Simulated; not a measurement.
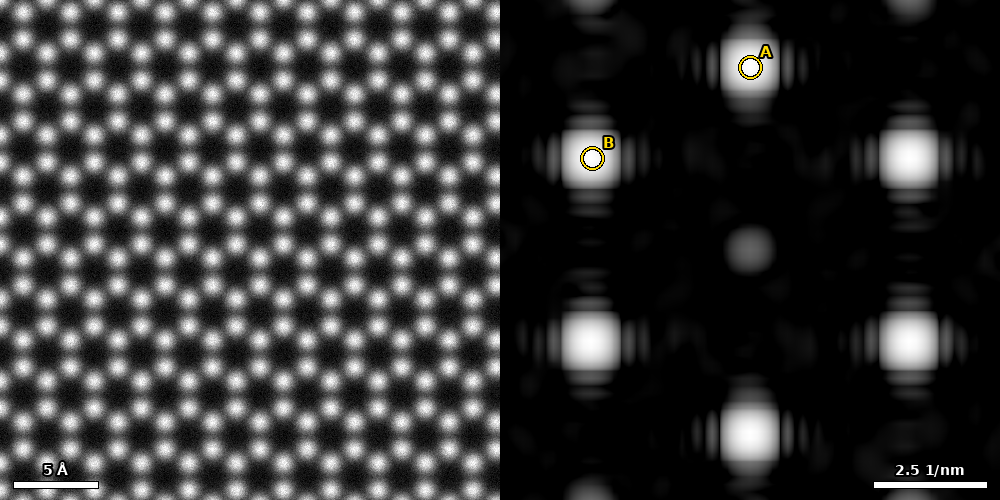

Z-contrast image of Al (P6_3/mmc, No. 194) along [001]. Simulation: incoherent imaging, intensity Z^1.7 per atom, probe width 0.93 Å, thin sample. The probe carries 25 % of its weight in a tail 2.5 times as wide. The display is stretched by a gamma of 0.8; percentages refer to the linear signal. Shot noise was added. Structure used: the geometry relaxed with DFT, r2SCAN, plane waves (500 eV) with PAW, scalar-relativistic; the starting structure was generated, so it need not be a known form of this composition.

The right panel is the modulus of the image's Fourier transform on a logarithmic scale.

a = 2.840 Å, b = 2.840 Å, c = 4.584 Å, α = 90.00°, β = 90.00°, γ = 120.00°

Index the marked spots and give their plane spacings (the zone axis points at the viewer; indices equivalent by symmetry, or all signs reversed, are as good).

Answer. A: (-1 1 0), d = 2.46 Å; B: (-1 0 0), d = 2.46 Å. A and B enclose 60°, and every spot obeys the zone law hu + kv + lw = 0 for [001].

Run time: the r2SCAN relaxation behind this (2 atoms in its input) took 19 s (wall time) on one thread of Intel Xeon Platinum 8259CL (Skylake/Cascade Lake). The host was shared with other jobs. The program was a development build.
